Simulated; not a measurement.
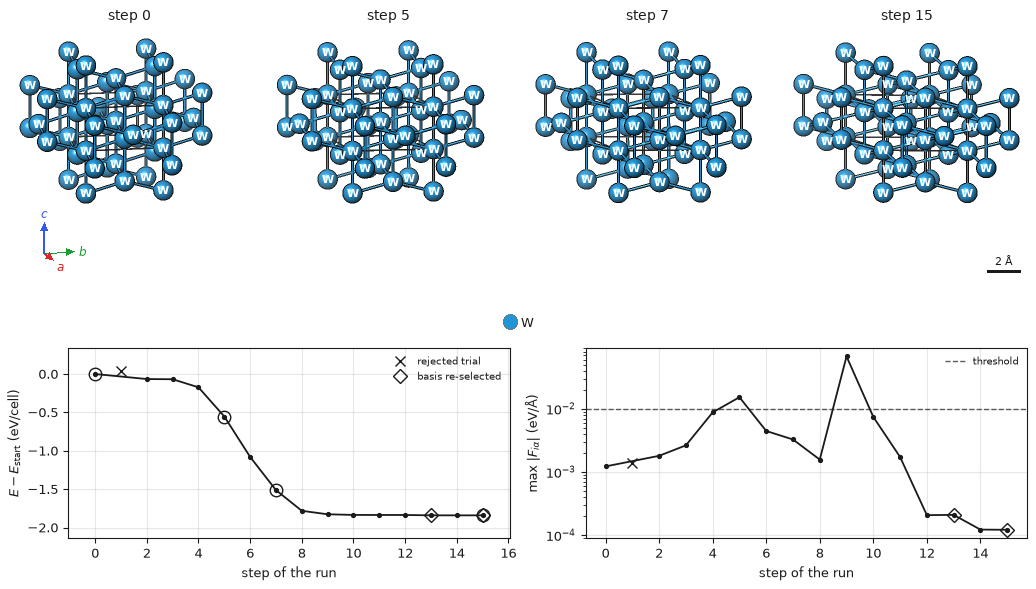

Frames of a relaxation of crystalline W (a generated structure, set up in I4_1/amd), marked on the history of the run. Style: ball-and-stick. Shown: the conventional cell (2 times the calculation's cell), slightly off an axis. Lengths and directions refer to the drawn axes.

Phase: beta-Sn type.

Computed with an electronic-structure code, DFT, r2SCAN, plane waves (500 eV) with PAW, scalar-relativistic. Settings: plane-wave cutoff 500 eV; k-point mesh 13 × 13 × 9; occupations fermi dirac; smearing width 0.1 eV; no spin polarisation; cell and atoms relaxed; force threshold 0.01 eV/Å; at most 60 steps.

Describe the path.

Answer. The atoms keep their places relative to the cell (all moves are under 0.005 Å). The drawn cell changes as follows: a = b 4.958 → 5.247 Å (+5.8 %), c 2.707 → 2.678 Å (−1.1 %), γ 90.0° → 61.8°; the volume changes by −2.4 %. Among the contacts that change: W–W 3.758 → 3.008 Å, W–W 2.570 → 2.708 Å, W–W 3.205 → 3.305 Å, W–W 2.707 → 2.678 Å. Among the angles between lasting bonds that change: W–W–W 94.0° → 67.5°, W–W–W 94.0° → 120.3°. The space group (tolerance 0.01 Å) goes from I4_1/amd (No. 141) to Fddd (No. 70). Over 12 accepted moves (15 points after the start) the energy falls by 1.841 eV per cell of the calculation. The largest force component goes from 0.0012 to 0.00012 eV/Å. The pressure goes from 10.83 to 0.01 GPa. The line search rejected the trial step at point 1 of the run, counted from 0. The SCF was repeated twice at an unchanged geometry on a basis and grid sized afresh for the cell, which shifted the energy by 4.9 meV per cell of the calculation at most. Cost: 8.8 min on 1 thread of Intel(R) Xeon(R) Platinum 8259CL CPU @ 2.50GHz (Skylake/Cascade Lake) (shared host), peak memory 0.84 GiB. Energy changes below include the shifts from bases selected anew. From step 0 to 5: volume +3.6 %, energy −0.553 eV per cell of the calculation. From step 5 to 7: volume −3.8 %, energy −0.959 eV per cell of the calculation. From step 7 to 15: volume −2.1 %, energy −0.328 eV per cell of the calculation.
